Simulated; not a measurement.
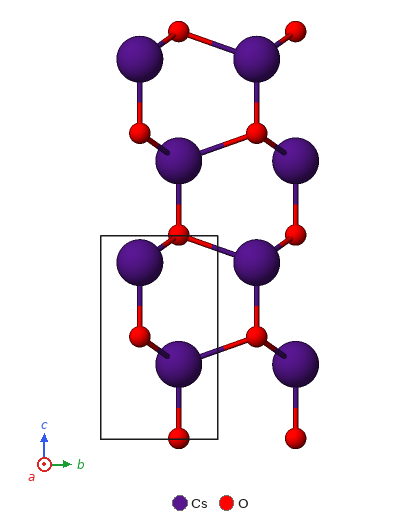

The picture looks along a close-packed row of the hexagonal mesh; c points upwards. Every atom sits on one of the three columns of the mesh; call them A, B, C in the order in which they first turn up. The sequence starts with the first layer at or above the cell's origin.

The compound is CsO, taken as the end point of a relaxation with the program, DFT PBE, scalar-relativistic, plane waves, PAW; the starting structure was generated, so it need not be a known form of this composition.

**Give the sequence of layers in one repeat, with element and column.**

O(A) – Cs(A) – O(B) – Cs(B) (four layers in 7.41 Å).

**How are the O layers alone stacked?**

O layers alone: AB, the hexagonal close-packed type.

**Which positions between or in the O layers do the other atoms fill?**

Cs: two tetrahedral sites (per hexagonal cell).

**What short polytype symbol fits?**

Polytype symbol 2H, the symbol of a tetrahedral polytype (number of double layers in the repeat and lattice).

Heights of the layers:

```csv
layer,atoms (column),height (Å),to next (Å)
1,O(A),0.03,2.70
2,Cs(A),2.73,1.01
3,O(B),3.74,2.70
4,Cs(B),6.44,1.01
```

Cost: the PBE cell relaxation behind this (4 atoms in its input) took 12 min (wall time) on one thread of Arm Neoverse V2, with a peak memory of 0.64 GiB. The command was `dft run input.yaml --threads 1 --pin off --max-ram 2048MiB --backend cpu --events-out ev --progress --plain --runs-dir out`. The host was shared, so the time is rough. The program was a development build.
